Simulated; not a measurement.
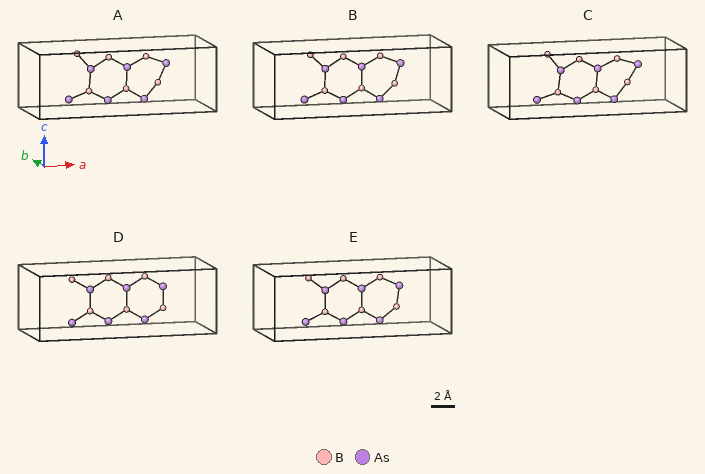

5 geometries from one relaxation of a wire of composition BAs, in shuffled order. The picture is a ball-and-stick view of the cell of the calculation, with the vacuum cut short, seen slightly off an axis.

Case: armchair ribbon, 6 formula units a period.

Level of theory: DFT PBEsol, scalar-relativistic, plane waves, PAW. Set-up: plane-wave cutoff 420 eV; k-point mesh 1 × 1 × 6; occupations gaussian; smearing width 0.05 eV; no spin polarisation; cell relaxed at fixed a, b, alpha, beta, gamma; force threshold 0.02 eV/Å; at most 45 steps.

**Order the frames from highest to lowest energy.**

D, E, B, A, C. They are steps 0, 1, 2, 3, 10, at +2.616 eV per cell of the calculation, +1.291 eV per cell of the calculation, +0.430 eV per cell of the calculation, +88.8 meV per cell of the calculation relative to the last. The largest moves relative to the centre of the atoms, 0.68 Å, are those of B atoms. Largest moves by element: B 0.68 Å, As 0.48 Å. Along the periodic axis the drawn cell goes c 5.823 → 5.622 Å (−3.4 %). Near-neighbour distances that change, for instance: As–B 1.941 → 1.844 Å, As–B 1.941 → 2.020 Å, As–B 1.941 → 1.987 Å, As–B 1.941 → 1.963 Å. Bond angles that change, for instance: As–B–As 120.0° → 172.8°, B–As–B 120.0° → 75.0°, B–As–B 120.0° → 100.6°. The energy falls by 2.616 eV per cell of the calculation in 8 accepted moves (10 points after the start). The largest force component goes from 2.2 to 0.0089 eV/Å. The line search rejected the trial step at point 6 of the run, counted from 0. The SCF was repeated once at an unchanged geometry on a basis and grid sized afresh for the cell, which shifted the energy by 2.6 meV per cell of the calculation at most.

Time and hardware: the PBEsol cell relaxation behind this (12 atoms in its input) took 1.9 min (wall time) on 4 threads of Intel Xeon Platinum 8488C (Sapphire Rapids), with a peak memory of 1.4 GiB. Launch command: `dft run input.yaml --threads 4 --pin off --max-ram 11264MiB --backend cpu --events-out ev --progress --plain --runs-dir out`. The host was shared, and the program was a development build.
